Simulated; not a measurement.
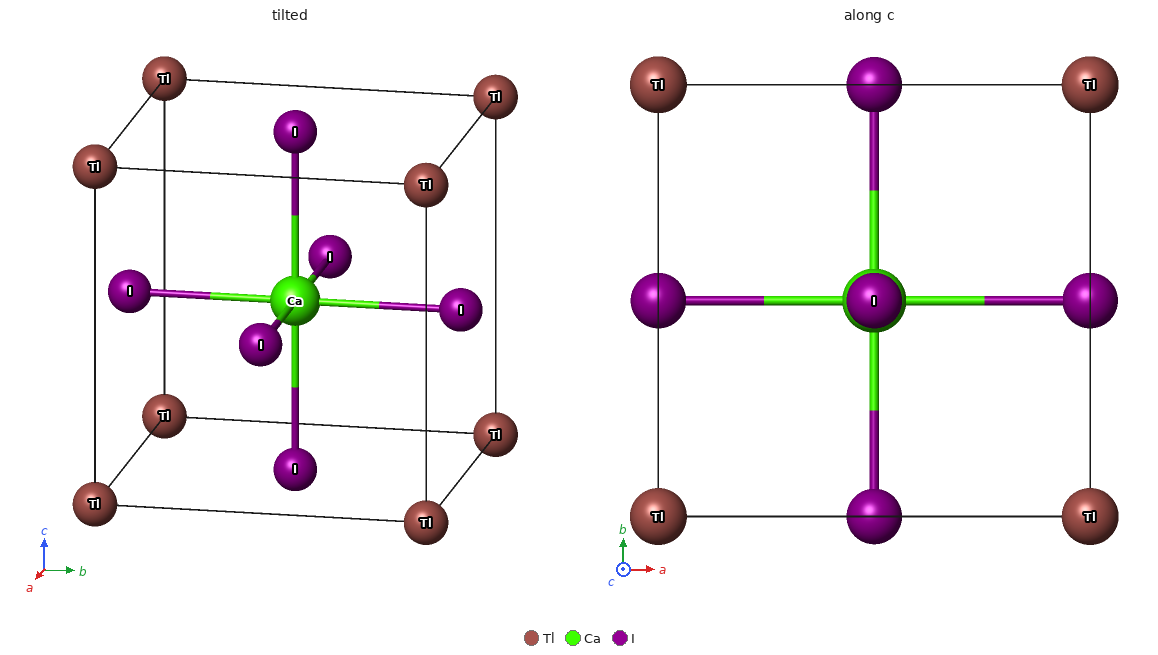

Drawn in the ball-and-stick manner and seen slightly off an axis and along the c axis. One conventional unit cell is framed, with atoms on its boundary repeated.

CaTlI$_{3}$, space group P4/mmm (No. 123), a = 5.942 Å, b = 5.942 Å, c = 6.151 Å, α = 90.00°, β = 90.00°, γ = 90.00°. Source of the structure: a structure type filled with these elements by a generator (whether the compound takes this form wasn't checked). The cell was then strained or its atoms displaced on purpose. It was run through an electronic-structure code as a DFT input.

This one geometry was computed with an electronic-structure code (DFT, plane waves, PAW) at three levels of theory: HSE06, PBE and r2SCAN. It was relaxed with r2SCAN and then strained.

> How does the band gap change with the level of theory?

PBE: a gap of 2.45 eV, indirect; r2SCAN: a gap of 2.84 eV, indirect; HSE06: a gap of 3.32 eV, indirect.

> Collect the results in a table.

| level | cutoff (eV) | k-mesh of the run's cell | gap (eV) | pressure (GPa) |
| --- | --- | --- | --- | --- |
| HSE06 | 420 | 2×2×2 | 3.32 | 1.3 |
| PBE | 420 | 4×4×4 | 2.45 | 1.2 |
| r2SCAN | 500 | 4×4×4 | 2.84 | 0.9 |

Gaps are taken on the k-mesh, the band path or extra points of each run.

Wall times with 5 atoms in the input: PBE single point, 2.4 s; r2SCAN single point, 5.5 s; HSE06 single point, 30 s. They ran on 2 threads (processor not recorded). The times give a sense of scale, and aren't a controlled comparison. The program was a development build.
